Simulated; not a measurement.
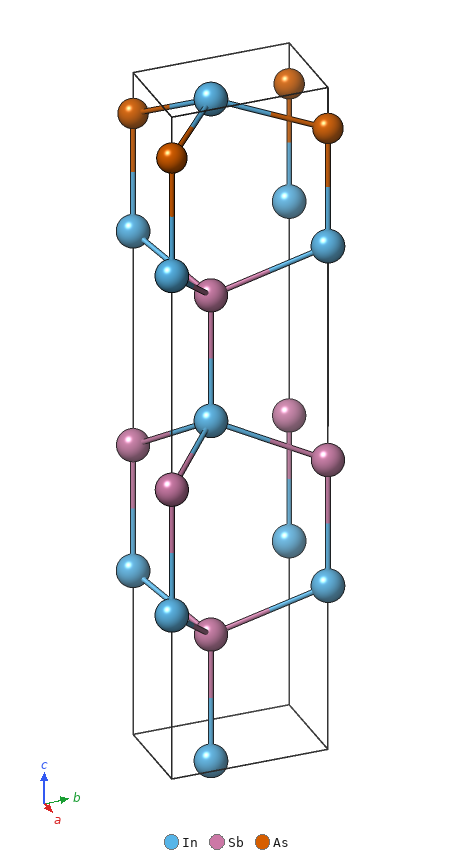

A ball-and-stick rendering, viewed slightly off an axis. Atoms at the boundary of the conventional unit cell (the box) are drawn once for each face, edge or corner they touch. Cell: a = 4.60 Å, b = 4.60 Å, c = 15.14 Å, α = 90.00°, β = 90.00°, γ = 120.00°.

Its origin is a structure type filled with these elements by a generator (whether the compound takes this form wasn't checked). Earlier steps of the study, as a rule a relaxation of our own, may have changed the cell and positions, so they can lie some per cent off the listed ones. A calculation with the program used it as input.

What is this?

The stoichiometry is In₄Sb₃As. The structure has P3m1 (No. 156) symmetry and a primitive hexagonal lattice. Cell content: 4 In, 3 Sb, 1 As, that is 1 formula unit. Around each Sb lie four In in a tetrahedral arrangement at about 2.8 Å. Each As atom has four In in a tetrahedral arrangement at about 2.7 to 2.8 Å around it. With all contacts inside bonding distance counted, the coordination numbers are In 4. The bonds build a three-dimensional framework.

The calculation: DFT PBE, scalar-relativistic, plane waves, PAW, with E_cut = 420 eV, a 12×12×4 sampling of the Brillouin zone, Gaussian smearing of 0.1 eV, no spin polarisation.

Is it conducting or gapped at this level?

No gap: in this calculation bands cross the Fermi level.

How are the electrons shared out in a Bader analysis?

In +0.46 to +0.67 e; Sb -0.47 e; As -0.72 e.

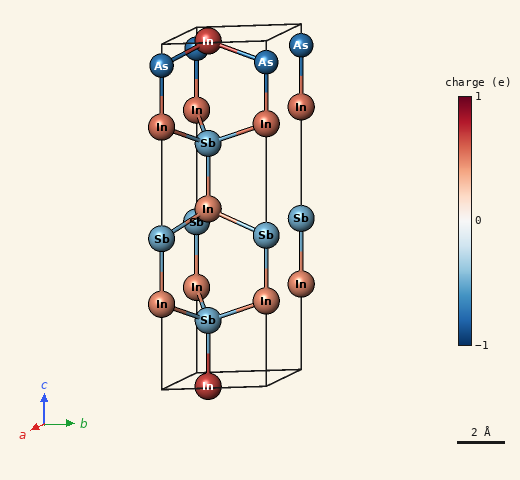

The atoms coloured by those charges. The run's cell of 8 atoms is drawn.

Can this geometry be taken as optimised?

Yes. All forces vanish to within 0.01 eV/Å. The pressure is 0.0 GPa, close to zero.

The PBE single point behind this (8 atoms in its input) needed 86 s of wall time on 4 threads of Intel Xeon 6975P-C (Granite Rapids), with a peak memory of 2.2 GiB. Command: `dft run input.yaml --threads 4 --pin off --max-ram 8192MiB --backend cpu --events-out ev --progress --plain --runs-dir out`. The host was shared with other jobs. The program was a development build.
